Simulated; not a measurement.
# Geometry relaxation, with input and output: Al

Al (P6₃/mmc, 4 atoms in the cell), computed with DFT, PBE, PAW with the program's default frozen-core files, scalar-relativistic, no spin polarisation.

The structure was built on a prototype by a generator; it need not be a known phase. Its volume is 0.42 times that of the source entry. It belongs to a series of runs on one base structure; here: dhcp relaxed under pressure, PAW files.

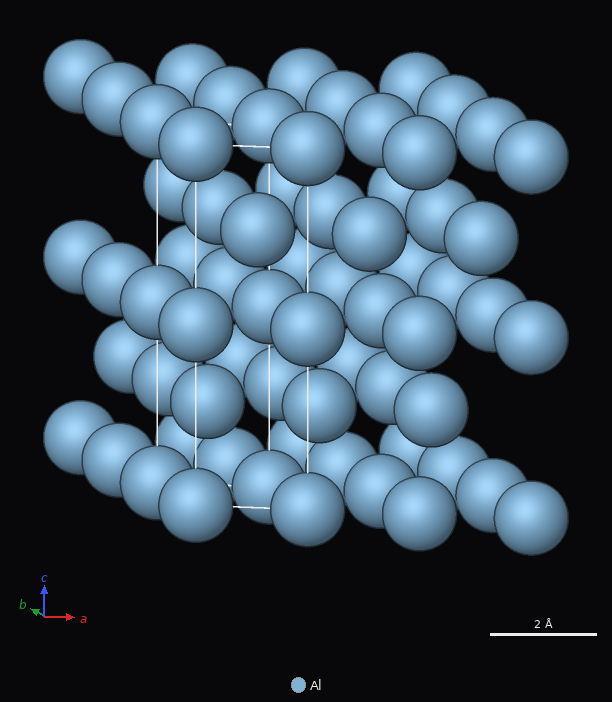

The starting structure (spheres-only view of the cell of the calculation, repeated 3 × 3 × 1, seen slightly off an axis).

## Input
```yaml
crystal:
  lattice:
    - [2.1462172698, 0.0, 0.0]
    - [-1.0731086349, 1.8586786777, 0.0]
    - [0.0, 0.0, 6.975206127]
  atoms:
    - { symbol: Al, position: [0.0, 0.0, 0.0] }
    - { symbol: Al, position: [0.0, 0.0, 0.5] }
    - { symbol: Al, position: [0.3333333333, 0.6666666667, 0.25] }
    - { symbol: Al, position: [0.6666666667, 0.3333333333, 0.75] }
kpoints:
  mp_grid: { grid: [17, 17, 5] }
scf:
  occupations: { method: fermi_dirac, width: 0.08 }
hamiltonian:
  xc: pbe
  pseudopotentials: { kind: paw }
output:
  forces: true
  stress: true
  eigenvalues: true
relax:
  f_tol: 0.005
  max_steps: 40
  cell: { p_target: 400.0, stress_tol: 0.2 }
```

Launch command:
```bash
dft run input.yaml --threads 1 --pin off --max-ram 3584MiB --backend cpu --events-out ev --progress --plain --runs-dir out
```

## What the program printed
```
Engine: dft, x86_64-unknown-linux-gnu
Pseudopotentials: kind: paw
Pseudopotential: Al, paw, valence charge 3, recommended cutoff 420 eV (normal), Al.paw
Functional definition: PBE
  parameter kappa = 0.804
  parameter beta = 0.06672455060314922
  exchange = pbe_x(kappa = kappa, mu = beta*pi^2/3)
  correlation = pbe_c(beta = beta)
Crystal: 4 atoms, lattice volume = 27.825 Å³
Basis set: ecut = 420 eV, 575 PW (Γ), exchange–correlation on 30×30×96 points (8 copies of the dense FFT grid, shifted against one another)
Bands: 10, of which v1, the nominal top of the filled ones, is band 6 counted from 1 (5 counted from 0)
Symmetry: 24 space group operations
Space group: P63/mmc (ITA 194), of the structure as read, at distance tolerance 3.0e-5 Å
k-points: 99 of 1445
Non-local potential: Al, projectors of the file, l = 0: 2, l = 1: 2, l = 2: 1
PAW form: soft (Blöchl's): semilocal exchange-correlation on the pseudo side does not see the compensation charge
PAW one-centre angular grid: Al, 110 points (default); XC on 64 Gauss nodes
Initial density: superposition of atomic densities (neutral atoms: chi_scale 0, normalization atom), corrected by the library's trained network
Initial wavefunctions: pseudopotential atomic-orbital guess
Functional: x = pbe(κ = 0.804, μ = 0.2195149727645171), c = pbe(β = 0.06672455060314922)
SCF iter   1: F=—  HF=-2126.998090 eV  |F-HF|=—  |Δ(HF+E_count)|=         —  Δρ=1.26e-2  dr2=2.41e-2  ethr=1.77e-3  ⟨swp⟩=10.9  Hψ=12670  notcnv=0  defer=1
preconditioner: auto → none  [metal: Δε(μ)=0.037 eV  Ē_g=11.586 eV  σ=0.080 eV  W_gap=0.11  n_scr=4 (ndim 8)  ℏωp=24.4 eV  f_vac=0.000  D(μ)=0.90/eV (n_scr^D=4)  sad-step TF]
SCF iter   2: F=—  HF=-2126.969425 eV  |F-HF|=—  |Δ(HF+E_count)|=   2.87e-2  Δρ=7.17e-3  dr2=7.94e-3  ethr=2.01e-4  ⟨swp⟩=3.3  Hψ=2420  notcnv=0  defer=8
SCF iter   3: F=—  HF=-2126.959638 eV  |F-HF|=—  |Δ(HF+E_count)|=   9.79e-3  Δρ=4.48e-4  dr2=3.89e-5  ethr=6.61e-5  ⟨swp⟩=2.8  Hψ=1662  notcnv=0  defer=6
SCF iter   4: F=—  HF=-2126.959980 eV  |F-HF|=—  |Δ(HF+E_count)|=   3.42e-4  Δρ=1.28e-4  dr2=1.05e-5  ethr=3.24e-7  ⟨swp⟩=3.9  Hψ=2159  notcnv=0  defer=5
iter 5 did not close the SCF: its close was put off for the readings that it lacked (scf_convergence_deferred on its scf_iter line)
SCF iter   5: F=-2126.959977 eV  HF=-2126.959977 eV  |F-HF|=1.12e-8  |Δ(HF+E_count)|=   2.97e-6  Δρ=1.23e-5  dr2=2.23e-8  ethr=8.77e-8  ⟨swp⟩=2.3  Hψ=1485  notcnv=0  defer=5
SCF iter   6: F=-2126.959977 eV  HF=-2126.959977 eV  |F-HF|=5.11e-10  |Δ(HF+E_count)|=   4.67e-7  Δρ=2.34e-6  dr2=8.56e-10  ethr=1.86e-10  ⟨swp⟩=10.9  Hψ=8878  notcnv=0
SCF 1 converged in 6 iterations: F = -2126.959977 eV  dr2 = 8.56e-10
  greatest PAW one-centre occupation: 0.651 electrons in one spin orbital (limit 2), on the Al atom at site 3 (counted from 0), in its partial waves of l = 0
relax step   1: F+E_penalty+E_count = -2126.95997745 eV  Δ(F+E_penalty+E_count) = +0.000e0 eV  max|allowed force component| = 1.018e-16 eV/Å  Δτ_max = 0.0000 Å  P = +395.248 GPa  Ω = 27.825 Å³  (6 SCF iters, dr2 threshold 1.00e-7 eV, accepted)
Crystal: 4 atoms, lattice volume = 27.731 Å³
Basis set: ecut = 420 eV, 563 PW (Γ), exchange–correlation on 30×30×96 points (8 copies of the dense FFT grid, shifted against one another)
Initial density: handed on by an earlier stage of this run
Initial wavefunctions: those handed on with the density
iter 1 solved again at ethr=3.66e-7 eV; its pass at ethr=3.10e-3 eV (dr2=4.39e-5 eV) is discarded
SCF iter   1: F=—  HF=-2126.726424 eV  |F-HF|=—  |Δ(HF+E_count)|=         —  Δρ=5.03e-4  dr2=4.28e-5  ethr=3.66e-7  ⟨swp⟩=1.6  Hψ=9301  notcnv=0
preconditioner: auto → none  [metal: Δε(μ)=0.047 eV  Ē_g=11.590 eV  σ=0.080 eV  W_gap=0.14  n_scr=4 (ndim 8)  ℏωp=24.4 eV  f_vac=0.000  D(μ)=0.90/eV (n_scr^D=4)]
SCF iter   2: F=—  HF=-2126.726615 eV  |F-HF|=—  |Δ(HF+E_count)|=   1.91e-4  Δρ=2.60e-4  dr2=1.14e-5  ethr=3.57e-7  ⟨swp⟩=1.1  Hψ=1021  notcnv=0
iter 3 did not close the SCF: its close was put off for the readings that it lacked (scf_convergence_deferred on its scf_iter line)
SCF iter   3: F=-2126.726601 eV  HF=-2126.726601 eV  |F-HF|=7.28e-9  |Δ(HF+E_count)|=   1.44e-5  Δρ=6.82e-6  dr2=1.10e-8  ethr=9.49e-8  ⟨swp⟩=2.2  Hψ=1559  notcnv=0
iter 4 did not close the SCF: its close was put off for the readings that it lacked (scf_convergence_deferred on its scf_iter line)
SCF iter   4: F=-2126.726601 eV  HF=-2126.726601 eV  |F-HF|=1.45e-9  |Δ(HF+E_count)|=   2.75e-8  Δρ=2.08e-6  dr2=1.88e-9  ethr=9.16e-11  ⟨swp⟩=4.1  Hψ=2311  notcnv=0
iter 5 did not close the SCF: its close was put off for the readings that it lacked (scf_convergence_deferred on its scf_iter line)
SCF iter   5: F=-2126.726601 eV  HF=-2126.726601 eV  |F-HF|=1.09e-11  |Δ(HF+E_count)|=  3.35e-10  Δρ=5.22e-7  dr2=2.24e-11  ethr=1.57e-11  ⟨swp⟩=2.2  Hψ=1488  notcnv=0
SCF iter   6: F=-2126.726601 eV  HF=-2126.726601 eV  |F-HF|=9.09e-13  |Δ(HF+E_count)|=  5.73e-11  Δρ=7.56e-8  dr2=4.16e-13  ethr=1.00e-12  ⟨swp⟩=5.8  Hψ=5514  notcnv=0
SCF 2 converged in 6 iterations: F = -2126.726601 eV  dr2 = 4.16e-13
  greatest PAW one-centre occupation: 0.652 electrons in one spin orbital (limit 2), on the Al atom at site 3 (counted from 0), in its partial waves of l = 0
relax step   2: F+E_penalty+E_count = -2126.72660104 eV  Δ(F+E_penalty+E_count) = +2.334e-1 eV  max|allowed force component| = 8.789e-17 eV/Å  Δτ_max = 0.0000 Å  P = +399.372 GPa  Ω = 27.731 Å³  energy of the carried Pulay correction = +1.289e-4 eV  (6 SCF iters, dr2 threshold 4.00e-7 eV, accepted)
Crystal: 4 atoms, lattice volume = 27.715 Å³
iter 1 solved again at ethr=1.24e-8 eV; its pass at ethr=3.10e-3 eV (dr2=1.48e-6 eV) is discarded
SCF iter   1: F=—  HF=-2126.687721 eV  |F-HF|=—  |Δ(HF+E_count)|=         —  Δρ=9.25e-5  dr2=1.43e-6  ethr=1.24e-8  ⟨swp⟩=3.1  Hψ=9741  notcnv=0
preconditioner: auto → none  [metal: Δε(μ)=0.041 eV  Ē_g=11.593 eV  σ=0.080 eV  W_gap=0.13  n_scr=4 (ndim 8)  ℏωp=24.4 eV  f_vac=0.000  D(μ)=0.90/eV (n_scr^D=4)]
SCF iter   2: F=—  HF=-2126.687958 eV  |F-HF|=—  |Δ(HF+E_count)|=   2.37e-4  Δρ=4.65e-5  dr2=3.40e-7  ethr=3.33e-9  ⟨swp⟩=8.3  Hψ=7611  notcnv=0
iter 3 did not close the SCF: its close was put off for the readings that it lacked (scf_convergence_deferred on its scf_iter line)
SCF iter   3: F=-2126.687958 eV  HF=-2126.687958 eV  |F-HF|=2.44e-9  |Δ(HF+E_count)|=   3.86e-7  Δρ=4.28e-6  dr2=4.38e-9  ethr=2.83e-9  ⟨swp⟩=1.8  Hψ=1459  notcnv=0
iter 4 did not close the SCF: its close was put off for the readings that it lacked (scf_convergence_deferred on its scf_iter line)
SCF iter   4: F=-2126.687958 eV  HF=-2126.687958 eV  |F-HF|=6.41e-11  |Δ(HF+E_count)|=  9.25e-10  Δρ=1.37e-6  dr2=1.81e-10  ethr=3.65e-11  ⟨swp⟩=2.4  Hψ=1523  notcnv=0
iter 5 did not close the SCF: its close was put off for the readings that it lacked (scf_convergence_deferred on its scf_iter line)
SCF iter   5: F=-2126.687958 eV  HF=-2126.687958 eV  |F-HF|=2.32e-11  |Δ(HF+E_count)|=  1.13e-10  Δρ=6.30e-7  dr2=2.93e-11  ethr=1.51e-12  ⟨swp⟩=3.1  Hψ=1721  notcnv=0
SCF iter   6: F=-2126.687958 eV  HF=-2126.687958 eV  |F-HF|=0.00e0  |Δ(HF+E_count)|=  2.77e-11  Δρ=4.98e-8  dr2=4.32e-13  ethr=1.00e-12  ⟨swp⟩=2.3  Hψ=2989  notcnv=0
SCF 3 converged in 6 iterations: F = -2126.687958 eV  dr2 = 4.32e-13
relax step   3: F+E_penalty+E_count = -2126.68795785 eV  Δ(F+E_penalty+E_count) = +3.864e-2 eV  max|allowed force component| = 5.435e-17 eV/Å  Δτ_max = 0.0000 Å  P = +400.058 GPa  Ω = 27.715 Å³  energy of the carried Pulay correction = +1.510e-4 eV  (6 SCF iters, dr2 threshold 4.00e-7 eV, accepted)
Initial wavefunctions: pseudopotential atomic-orbital guess (no wavefunctions were taken with the density)
iter 1 solved again at ethr=2.79e-8 eV; its pass at ethr=3.10e-3 eV (dr2=3.35e-6 eV) is discarded
SCF iter   1: F=—  HF=-2126.687557 eV  |F-HF|=—  |Δ(HF+E_count)|=         —  Δρ=1.13e-5  dr2=9.37e-9  ethr=2.79e-8  ⟨swp⟩=8.0  Hψ=17884  notcnv=1
SCF iter   2: F=—  HF=-2126.687796 eV  |F-HF|=—  |Δ(HF+E_count)|=   2.39e-4  Δρ=6.63e-6  dr2=3.42e-9  ethr=7.81e-11  ⟨swp⟩=4.1  Hψ=2522  notcnv=0
SCF iter   3: F=—  HF=-2126.687796 eV  |F-HF|=—  |Δ(HF+E_count)|=   1.24e-9  Δρ=4.50e-6  dr2=1.24e-9  ethr=2.85e-11  ⟨swp⟩=1.4  Hψ=1068  notcnv=0
iter 4 did not close the SCF: its close was put off for the readings that it lacked (scf_convergence_deferred on its scf_iter line)
SCF iter   4: F=-2126.687796 eV  HF=-2126.687796 eV  |F-HF|=6.82e-12  |Δ(HF+E_count)|=   1.39e-9  Δρ=4.32e-7  dr2=2.99e-11  ethr=1.04e-11  ⟨swp⟩=2.7  Hψ=1667  notcnv=0
iter 5 did not close the SCF: its close was put off for the readings that it lacked (scf_convergence_deferred on its scf_iter line)
SCF iter   5: F=-2126.687796 eV  HF=-2126.687796 eV  |F-HF|=4.55e-13  |Δ(HF+E_count)|=  1.82e-11  Δρ=3.24e-7  dr2=1.23e-11  ethr=1.00e-12  ⟨swp⟩=2.1  Hψ=1253  notcnv=0
SCF iter   6: F=-2126.687796 eV  HF=-2126.687796 eV  |F-HF|=4.55e-13  |Δ(HF+E_count)|=  4.55e-12  Δρ=1.18e-7  dr2=1.33e-12  ethr=1.00e-12  ⟨swp⟩=8.1  Hψ=6303  notcnv=0
SCF 4 converged in 6 iterations: F = -2126.687796 eV  dr2 = 1.33e-12
relax step   4: F+E_penalty+E_count = -2126.68779594 eV  Δ(F+E_penalty+E_count) = +1.619e-4 eV  max|allowed force component| = 4.510e-17 eV/Å  Δτ_max = 0.0000 Å  P = +400.042 GPa  Ω = 27.715 Å³  stress off target by 1.89e-1 GPa  SCF on the basis re-selected at this cell (its energy is not comparable with the rows above)  (6 SCF iters)
```

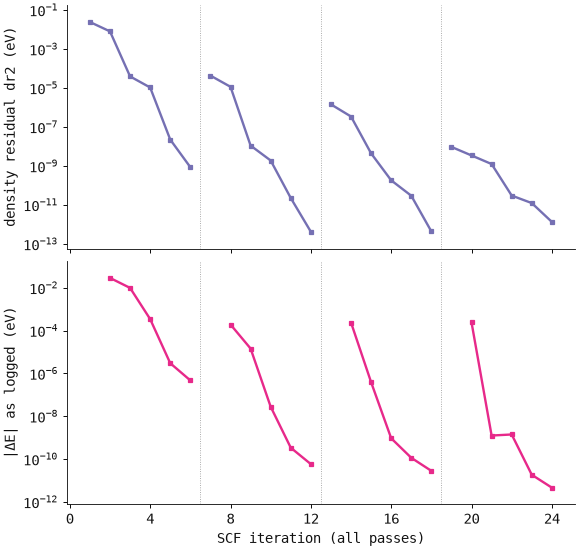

Convergence of the self-consistent field: density residual dr2 and size of the energy change against the SCF iteration. The dotted lines part the SCF passes of the relaxation: geometry steps, rejected trials and re-solves on a re-selected basis. The passes take 6, 6, 6 and 6 iterations.

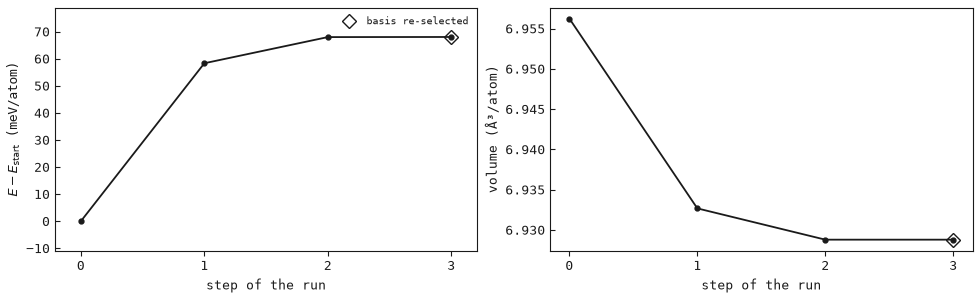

Progress of the relaxation, step by step (the first geometry is step 0 here and step 1 in the log). After 2 geometry steps the energy has risen by 68.0 meV per atom. All forces vanish by symmetry, so only the cell relaxes. The pressure goes from 395.25 to 400.04 GPa. The atoms keep their places relative to the cell (all moves are under 0.005 Å). Cell: a = b 2.146 → 2.142 Å (−0.2 %), c stays at 6.975 Å. Volume −0.4 %. Among the contacts that change: Al1–Al1 2.146 → 2.142 Å. The space group stays P6_3/mmc (No. 194). A last SCF at the same geometry on a re-selected plane-wave basis shifts the energy by +0.0 meV per atom. (Atoms are counted from 1 in the order of the input.)

```
basis re-selected at this cell: Δ(F+E_penalty+E_count) = +1.619e-4 eV, ΔP = -0.016 GPa vs the last step (what re-selecting the basis moved, of the pressure what is left beyond the Pulay correction that the steps carried, after the strain that the cell walked since its last selection, with what the two solves' SCF thresholds leave and, on support functions, any second-order correction that the steps lacked; it is no measure of the basis error at this ecutwfc). This SCF's stress stands 1.89e-1 GPa from its target on what of the cell is left free (relax.cell.stress_tol is 2.00e-1 GPa) and its largest allowed force component is 4.51e-17 eV/Å (relax.f_tol is 5.00e-3 eV/Å): within both
SCF converged after 6 iterations
Free energy (F): -2126.687796 eV
Harris-Foulkes:  -2126.687796 eV  (|F-HF|=4.55e-13)
Internal energy: -2126.668629 eV  (E = F + TS)
E sigma→0 (E₀):  -2126.678213 eV
Entropy (-TS):   -0.019167 eV (-4.792 meV/atom)
Fermi energy:    20.375792 eV
--- Per-component energies (eV) ---
  E_band       = 161.840078
  E_kinetic    = 171.402751
  E_local      = 94.731010  (includes V_loc(G=0)·N_el)
  E_nonlocal   = 66.494339
  E_hartree    = 2.786801
  E_xc         = -186.930024
  E_vxc        = -150.982640  (∫ρ·V_xc dr)
  E_paw        = -1882.476739  (= ΣΔE_a)
  E_vpaw       = -25.378965  (= ΣTr[D̂ρ^β])
  E_aug_tail   = -0.000018  (compensation charges beyond the density's cutoff)
  E_ewald      = -392.676749
  E_smearing   = -0.019167  (= −TS)
  E_closure    = 0.000000  (closes the sum)
  Σ components = -2126.687796   (vs F -2126.687796, Δ=0.00e0)
--- Forces (eV/Å), atoms counted from 1 ---
  atom   1  Al     0.00000000     0.00000000     0.00000000
  atom   2  Al     0.00000000     0.00000000    -0.00000000
  atom   3  Al     0.00000000     0.00000000     0.00000000
  atom   4  Al    -0.00000000    -0.00000000     0.00000000
  max |Σ_I F_I| component: 4.63e-17 eV/Å
--- Stress (GPa, compression-positive) ---
      399.969221       0.000000      -0.000000
       -0.000000     399.969221       0.000000
       -0.000000       0.000000     400.188534
  P = ⅓ Tr σ = 400.0423 GPa (4000.423 kbar)
--- Band table (eV; the first three rows and the last of 99) ---
  k-point 0: bands = ["2.5123", "5.4449", "5.4711", "12.5559", "14.9070", "26.1705", "26.2393", "36.8510", "36.8510", "37.9014"]
  k-point 1: bands = ["2.6333", "4.4159", "6.7048", "11.4217", "16.2067", "23.4345", "29.1083", "36.9084", "36.9084", "37.5445"]
  k-point 2: bands = ["2.9946", "3.5914", "8.1399", "9.7377", "18.3883", "20.8212", "32.0933", "35.0297", "37.0742", "37.0742"]
  k-point 98: bands = ["14.3598", "14.5515", "15.5187", "15.7162", "16.7765", "17.0438", "19.5490", "19.9815", "22.1666", "22.5223"]
--- Relaxed structure (3 steps of the walk, 3 accepted, 1 SCFs on fresh bases) ---
  F+E_penalty+E_count = -2126.68779594 eV   max|allowed force component| = 4.510e-17 eV/Å   (the final SCF, on the basis selected at the relaxed cell)
  cell:  # Å, volume = 27.7152 Å³
    - [2.142038004997836, 0.0, 0.0]
    - [-1.071019002498918, 1.8550593281998642, 0.0]
    - [0.0, 0.0, 6.974818842604302]
  atoms:
    - { symbol: Al, position: [2.3298725350332705e-34, 1.053215894206237e-34, 0.0] }
    - { symbol: Al, position: [2.3202474071759795e-34, 1.0316287629879185e-34, 0.49999999999999994] }
    - { symbol: Al, position: [0.3333333333333333, 0.6666666666666667, 0.24999999999999997] }
    - { symbol: Al, position: [0.6666666666666666, 0.3333333333333333, 0.75] }
```

## Trajectory as extended XYZ (Å, eV, eV/Å), 4 frames, from step=1 to step=4
```
4
Lattice="2.1462 0.0000 0.0000 -1.0731 1.8587 0.0000 0.0000 0.0000 6.9752" Properties=species:S:1:pos:R:3:forces:R:3 step=1 energy=-2126.95998 pressure_GPa=395.25
Al    0.0000    0.0000    0.0000    0.0000   0.0000   0.0000
Al    0.0000    0.0000    3.4876    0.0000   0.0000   0.0000
Al    0.0000    1.2391    1.7438    0.0000   0.0000   0.0000
Al    1.0731    0.6196    5.2314    0.0000   0.0000   0.0000
4
Lattice="2.1429 0.0000 0.0000 -1.0715 1.8558 0.0000 0.0000 0.0000 6.9730" Properties=species:S:1:pos:R:3:forces:R:3 step=2 energy=-2126.72660 pressure_GPa=399.37
Al    0.0000    0.0000    0.0000    0.0000   0.0000   0.0000
Al    0.0000    0.0000    3.4865    0.0000   0.0000   0.0000
Al    0.0000    1.2372    1.7433    0.0000   0.0000   0.0000
Al    1.0715    0.6186    5.2298    0.0000   0.0000   0.0000
4
Lattice="2.1420 0.0000 0.0000 -1.0710 1.8551 0.0000 0.0000 0.0000 6.9748" Properties=species:S:1:pos:R:3:forces:R:3 step=3 energy=-2126.68796 pressure_GPa=400.06
Al    0.0000    0.0000    0.0000    0.0000   0.0000   0.0000
Al    0.0000    0.0000    3.4874    0.0000   0.0000   0.0000
Al    0.0000    1.2367    1.7437    0.0000   0.0000   0.0000
Al    1.0710    0.6184    5.2311    0.0000   0.0000   0.0000
4
Lattice="2.1420 0.0000 0.0000 -1.0710 1.8551 0.0000 0.0000 0.0000 6.9748" Properties=species:S:1:pos:R:3:forces:R:3 step=4 energy=-2126.68780 pressure_GPa=400.04
Al    0.0000    0.0000    0.0000    0.0000   0.0000   0.0000
Al    0.0000    0.0000    3.4874    0.0000   0.0000   0.0000
Al    0.0000    1.2367    1.7437    0.0000   0.0000   0.0000
Al    1.0710    0.6184    5.2311    0.0000   0.0000   0.0000
```

## Key numbers

- outcome: converged
- space group (tolerance 0.01 Å): P6₃/mmc (194)
- electrons treated: 12
- free energy: −2126.6878 eV
- Fermi energy: 20.376 eV
- pressure: 400.04 GPa
- final volume: 27.72 Å³
- largest force (length of the vector) at the end: under 0.001 eV/Å
- final cell: a = 2.142 Å, b = 2.142 Å, c = 6.975 Å, α = 90.00°, β = 90.00°, γ = 120.00°
- hardware: 1 thread of Intel Xeon (Sapphire Rapids), 64 GiB of memory available, shared host
- wall time: 7.9 s
- peak memory: 0.37 GiB

The cell was relaxed to the target pressure of the input; what is minimised is then the enthalpy E + pV.
